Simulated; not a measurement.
**EuSi2: geometry relaxation (part 1 of 3)**

The run: geometry relaxation of EuSi2 (I4₁/amd, 6 atoms in the cell). Method and program: DFT PBE+U, scalar-relativistic, plane waves, PAW, Ueff = 6 eV on Eu f, spin-polarised.

The structure was built on a prototype by a generator; it need not be a known phase. Figures and captions count atoms from 1; the log counts them from 0 in places.

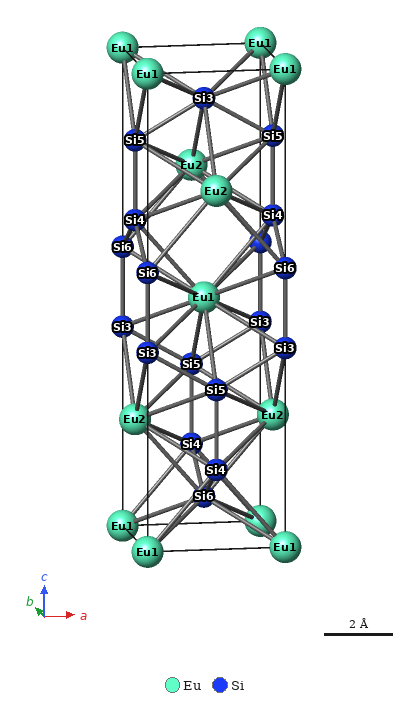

*The starting structure (ball-and-stick view of the cell 2 times as large as that of the calculation, set on its symmetry axes, seen slightly off an axis; atoms are numbered from 1 in the order of the input). An atom can appear more than once, as a periodic image.*

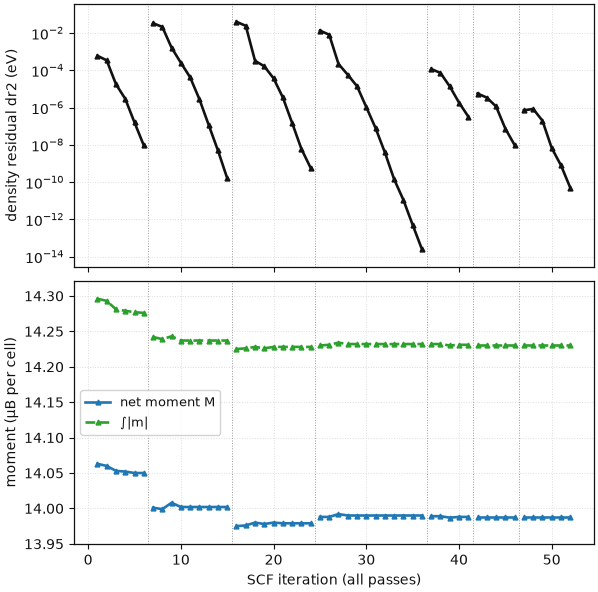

*Convergence of the self-consistent field: density residual dr2 and magnetic moment against the SCF iteration. The dotted lines part the SCF passes of the relaxation: geometry steps, rejected trials and re-solves on a re-selected basis.*

The 7 passes take 5 to 12 iterations each, 52 in all. The net moment stays at 14.0 μB per cell.

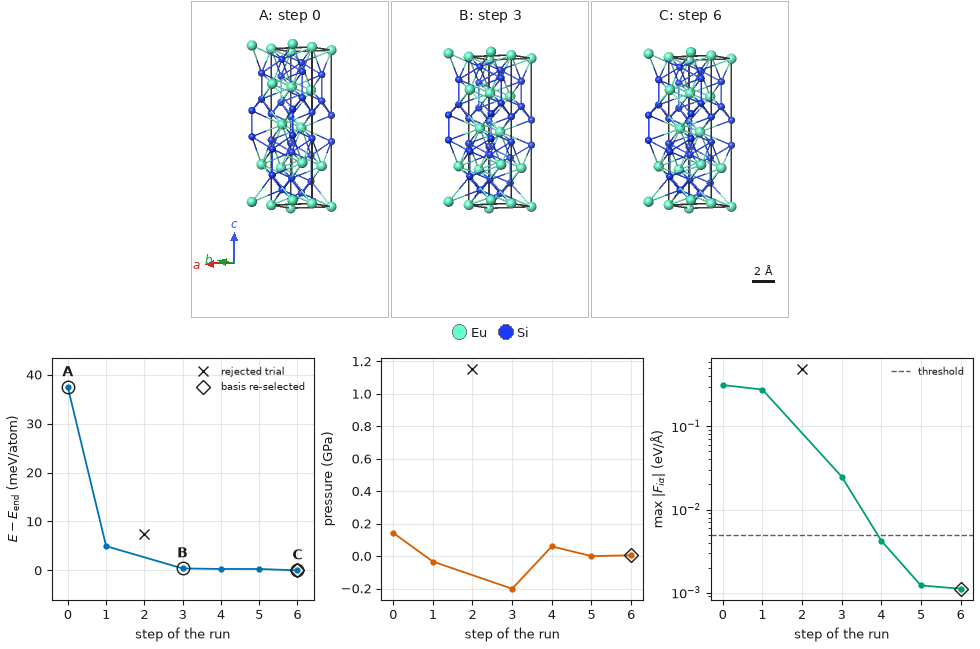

*Frames of the relaxation (ball-and-stick view of the cell 2 times as large as that of the calculation, set on its symmetry axes, repeated 1 × 2 × 1, seen at an oblique angle) above the curves, on which the letters mark them (the first geometry is step 0 here and step 1 in the log).*

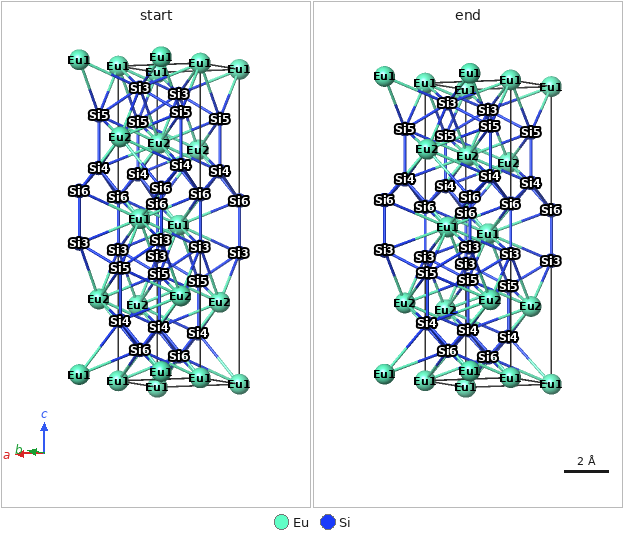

*Before (left) and after (right) the relaxation, at one scale (ball-and-stick view of the cell 2 times as large as that of the calculation, set on its symmetry axes, repeated 1 × 2 × 1, seen at an oblique angle).*

Over 5 geometry steps the energy falls by 37.1 meV per atom. The largest force component goes from 0.31 to 0.0011 eV/Å. The pressure goes from 0.14 to 0.00 GPa. The line search rejected the trial step at point 2 (counted from 0) and went back. The largest moves relative to the cell, 0.015 Å, are those of Si3, Si4, Si5 and Si6. Eu stays in place. Cell: a = b 4.174 → 4.349 Å (+4.2 %), c 14.513 → 13.723 Å (−5.4 %). Volume +2.7 %. Distances before and after: Si3–Si6 2.424 → 2.322 Å, Eu1–Si3 3.191 → 3.287 Å, Eu1–Si4 3.193 → 3.143 Å, Si3–Si5 2.410 → 2.441 Å. The space group stays I4_1/amd (No. 141). A last SCF at the same geometry on a re-selected plane-wave basis shifts the energy by −0.3 meV per atom. (Atoms are counted from 1 in the order of the input.)

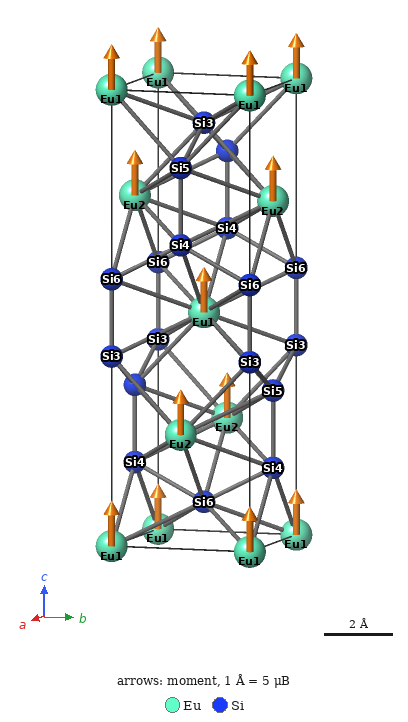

*Magnetic moments of the sites as orange arrows (ball-and-stick view of the cell 2 times as large as that of the calculation, set on its symmetry axes, seen slightly off an axis; atoms are numbered from 1 in the order of the input); small moments hardly show. The run is collinear, so the axis drawn is arbitrary.*

Site moments: Eu1, Eu2 (6.86 μB). They are counted near the atoms and needn't add up to the moment of the cell.

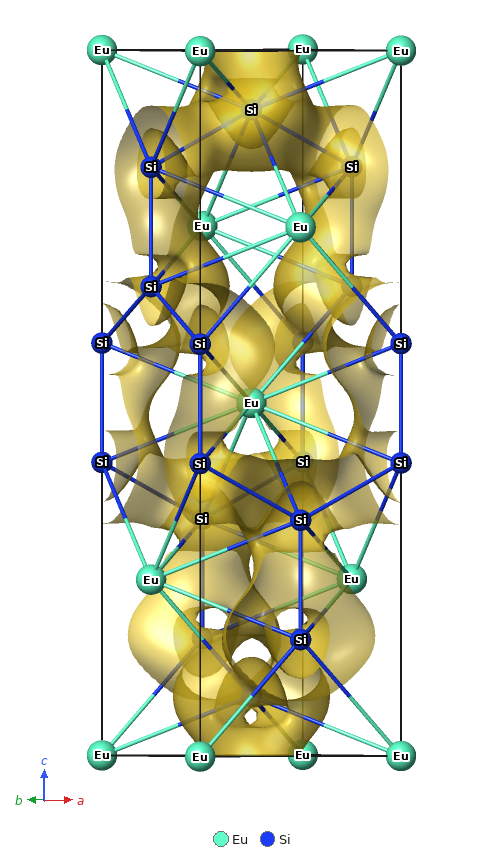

*Isosurface of the ELF at 0.6 (yellow), seen at an oblique angle. Core shells and regions of very low density are left out. Sticks mark near contacts. The outline is the cell set on symmetry axes.*

The ELF exceeds this value in one network that runs through the whole crystal, counted in one cell of 12 atoms. Eu–Si (3.14 Å): the ELF peaks at about 0.75 in the valence shell of Si, 1.0 Å from its nucleus, and drops to about 0.10 between the two atoms; a polar contact without a shared pair, in a metal. In a PAW calculation such maps are meaningful between the atoms, not at the nuclei.

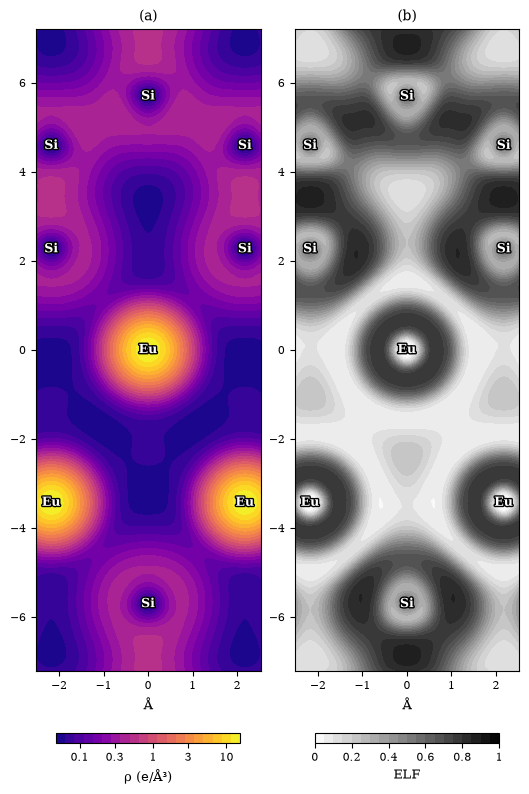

*(a) valence pseudo-density; (b) electron localisation function on the (010) plane of the conventional cell.*

Atoms in the plane: Eu and Si. Eu–Si (3.14 Å): the density is about 0.15 e/Å³ at the midpoint; the ELF peaks at about 0.75 in the valence shell of Si, 1.0 Å from its nucleus, and drops to about 0.10 between the two atoms (a polar contact without a shared pair, in a metal). Si–Si (2.44 Å): ρ is about 0.44 e/Å³ halfway, a local maximum along the line; the ELF peaks at about 0.80 between the atoms (a shared electron pair). Away from the nuclei the density in this plane falls to 0.05 e/Å³ at its lowest. The strong features right at Eu lie inside the PAW spheres (semicore, d or f shells) and say nothing about bonding.

The input and output of the run follow.

**Input**
```yaml
crystal:
  lattice:
    - [-2.0870284511, 2.0870284511, 7.2565463304]
    - [2.0870284511, -2.0870284511, 7.2565463304]
    - [2.0870284511, 2.0870284511, -7.2565463304]
  atoms:
    - { symbol: Eu, position: [0.0, 0.0, 0.0], spin: 7.55 }
    - { symbol: Eu, position: [0.75, 0.25, 0.5], spin: 7.55 }
    - { symbol: Si, position: [0.4165, 0.4165, 0.0] }
    - { symbol: Si, position: [0.1665, 0.6665, 0.5] }
    - { symbol: Si, position: [0.3335, 0.8335, 0.5] }
    - { symbol: Si, position: [0.5835, 0.5835, 0.0] }
basis:
  ecutwfc: 420
kpoints:
  mp_grid: { grid: [12, 12, 12] }
hamiltonian:
  xc: pbe
  hubbard: { sites: [{ species: Eu, l: f, u_eff: 6.0 }] }
scf:
  occupations: { method: gaussian, width: 0.1 }
  lower_state_search: "off"
output:
  forces: true
  stress: true
  eigenvalues: true
  populations: true
  write_density: true
  write_potential: true
  elf: true
  volumetric_format: npy
magnetization:
  spin_polarized: true
relax:
  adjacent_minimum: "off"
  f_tol: 0.005
  max_steps: 80
  cell: { stress_tol: 0.05 }
checkpoint:
  read: start.run
  write: ck
  compress: false
  write_wavefunctions: false
  write_every: 100000
```

Command:
```bash
dft run input.yaml --threads 8 --pin off --max-ram 14336MiB --backend cpu --events-out ev --progress --plain --runs-dir out
```

**The program's output**
```
Warning: checkpoint.read: spin seed differs: saved 1df40edf9602…, current c6ac09dfcb6b…; the loaded state replaces the seed-built initial guess (but the starting_ns of a DFT+U solve that opens without the state's occupation matrices), so the run may converge into the producing seed's basin, or, where the symmetry group that follows from this deck's starting moments and starting_ns does not hold the saved magnetisation, lose that magnetisation at its first build. Where atoms have moved since the state was saved, this difference can also decide whether moments are moved with them. A self-consistent run of this deck without the state starts from its starting moments and, under a DFT+U term, its starting_ns
Warning: checkpoint.read: basis.fft_grid_basis: the saved state records [[1, 0, 1], [0, 1, 1], [0, 0, 1]]; without it this run's FFT boxes would lie on [[1, -1, 0], [0, 1, 0], [1, 0, 1]]; this run lays them on the saved basis, on which the saved density and orbitals are stored
Eu: projections on atomic orbitals take those of the free atom [Kr 4d10] 4f7 5s2 5p6 5d0 6s2, of charge +0.00 (hamiltonian.pseudopotentials.projection_atoms); the dataset's partial waves leave at most 1.0e-3 of an orbital's norm unspanned inside its sphere
Si: projections on atomic orbitals take those of the free atom [Ne] 3s2 3p2, of charge +0.00 (hamiltonian.pseudopotentials.projection_atoms); the dataset's partial waves leave at most 6.1e-8 of an orbital's norm unspanned inside its sphere
Engine: dft, aarch64-unknown-linux-gnu
Pseudopotentials: kind: paw
Pseudopotential: Eu, paw, valence charge 17, recommended cutoff 420 eV (normal), Eu.paw
Pseudopotential: Si, paw, valence charge 4, recommended cutoff 420 eV (normal), Si.paw
Functional definition: PBE
  parameter kappa = 0.804
  parameter beta = 0.06672455060314922
  exchange = pbe_x(kappa = kappa, mu = beta*pi^2/3)
  correlation = pbe_c(beta = beta)
Crystal: 6 atoms, lattice volume = 126.429 Å³
Basis set: ecut = 420 eV, 2437 PW (Γ), FFT grids on a1+a3, a2+a3, a3, exchange–correlation on 60×60×108 points (8 copies of the dense FFT grid, shifted against one another)
Bands: 40, of which v1, the nominal top of the filled ones, is band 25 counted from 1 (24 counted from 0)
Symmetry: 16 space group operations
Space group: I41/amd (ITA 141), of the structure as read, at distance tolerance 5.0e-5 Å
Magnetic group: BNS 141.551 (UNI 1211), of the structure as read, at distance tolerance 5.0e-5 Å
k-points: 163 of 1728
Non-local potential: Eu, projectors of the file, l = 0: 3, l = 1: 2, l = 2: 2, l = 3: 3
Non-local potential: Si, projectors of the file, l = 0: 2, l = 1: 2, l = 2: 2
PAW form: soft (Blöchl's): semilocal exchange-correlation on the pseudo side does not see the compensation charge
PAW one-centre angular grid: Eu, 590 points (default); XC on 64 Gauss nodes
PAW one-centre angular grid: Si, 110 points (default); XC on 64 Gauss nodes
Initial density: read from a saved state, or passed on in memory by an earlier SCF of this step, an earlier step, the calling program or the single point that the run made first
Starting moments: Σ|m| = 15.1 μB on 2 of 6 sites; this step starts from the density that it was given
Initial wavefunctions: pseudopotential atomic-orbital guess
Functional: x = pbe(κ = 0.804, μ = 0.2195149727645171), c = pbe(β = 0.06672455060314922)
iter 1 solved again at ethr=2.43e-6 eV; its pass at ethr=3.10e-3 eV (dr2=1.21e-3 eV) is discarded
SCF iter   1: F=—  HF=-20078.263216 eV  |F-HF|=—  |Δ(HF+E_count)|=         —  Δρ=4.25e-4 (↑4.25e-4 ↓2.25e-4)  dr2=6.02e-4  dr2_m=4.84e-5  M=14.063 μB ∫|m|=14.296 μB  β_m=0.30  ethr=2.43e-6  ⟨swp⟩=4.2  Hψ=109557  notcnv=0
preconditioner: auto → Kerker (q_TF=auto, 2.337 Å⁻¹)  [metal: Δε(μ)=0.002 eV  Ē_g=12.029 eV  σ=0.100 eV  W_gap=0.01  n_scr=32 (ndim 8)  ℏωp=22.4 eV  f_vac=0.000  D(μ)=2.90/eV (n_scr^D=20)]
spin=Collinear: Kerker preconditioning applied to the charge; magnetization (m = ρ↑ − ρ↓) channel mixes plain (no charge-response kernel on spin).
SCF iter   2: F=—  HF=-20078.263228 eV  |F-HF|=—  |Δ(HF+E_count)|=   1.23e-5  Δρ=3.30e-4 (↑3.30e-4 ↓1.71e-4)  dr2=3.41e-4  dr2_m=3.22e-5  M=14.060 μB ∫|m|=14.293 μB  β_m=0.65  ethr=1.20e-6  ⟨swp⟩=1.0  Hψ=13040  notcnv=0
SCF iter   3: F=—  HF=-20078.263319 eV  |F-HF|=—  |Δ(HF+E_count)|=   9.02e-5  Δρ=1.22e-4 (↑1.22e-4 ↓5.28e-5)  dr2=1.79e-5  dr2_m=6.07e-6  M=14.053 μB ∫|m|=14.281 μB  β_m=0.53  ethr=6.81e-7  ⟨swp⟩=2.0  Hψ=18637  notcnv=0
SCF iter   4: F=—  HF=-20078.263319 eV  |F-HF|=—  |Δ(HF+E_count)|=   4.76e-7  Δρ=4.75e-5 (↑3.72e-5 ↓4.75e-5)  dr2=2.95e-6  dr2_m=1.57e-6  M=14.052 μB ∫|m|=14.279 μB  β_m=0.77  ethr=3.58e-8  ⟨swp⟩=2.7  Hψ=21743  notcnv=0
SCF iter   5: F=—  HF=-20078.263327 eV  |F-HF|=—  |Δ(HF+E_count)|=   7.88e-6  Δρ=1.22e-5 (↑1.17e-5 ↓1.22e-5)  dr2=1.58e-7  dr2_m=1.35e-7  M=14.050 μB ∫|m|=14.277 μB  β_m=0.88  ethr=5.89e-9  ⟨swp⟩=2.3  Hψ=21205  notcnv=0
SCF iter   6: F=-20078.263328 eV  HF=-20078.263328 eV  |F-HF|=1.50e-8  |Δ(HF+E_count)|=   7.67e-7  Δρ=2.70e-6 (↑2.70e-6 ↓2.69e-6)  dr2=9.35e-9  dr2_m=5.61e-9  M=14.050 μB ∫|m|=14.276 μB  ethr=2.00e-10  ⟨swp⟩=15.2  Hψ=109711  notcnv=0
SCF 1 converged in 6 iterations: F = -20078.263328 eV  dr2 = 9.35e-9
  greatest PAW one-centre occupation: 1.000 electrons in one spin orbital (limit 2), on the Eu atom at site 1 (counted from 0), in its partial waves of l = 0
relax step   1: F+E_penalty+E_count = -20078.26332766 eV  Δ(F+E_penalty+E_count) = +0.000e0 eV  max|allowed force component| = 3.146e-1 eV/Å  Δτ_max = 0.0000 Å  P = +0.143 GPa  Ω = 126.429 Å³  (6 SCF iters, dr2 threshold 1.00e-7 eV, accepted)
Crystal: 6 atoms, lattice volume = 128.543 Å³
Basis set: ecut = 420 eV, 2503 PW (Γ), FFT grids on a1+a3, a2+a3, a3, exchange–correlation on 60×60×108 points (8 copies of the dense FFT grid, shifted against one another)
Initial density: handed on by an earlier stage of this run
Initial wavefunctions: those handed on with the density
iter 1 solved again at ethr=6.47e-5 eV; its pass at ethr=3.10e-3 eV (dr2=3.23e-2 eV) is discarded
```

Timing: the PBE+U cell relaxation behind this (6 atoms in its input) took 5.5 min of wall time on 8 threads of Arm Neoverse N1, with a peak memory of 2 GiB. The host was shared with other jobs. The program was a development build.
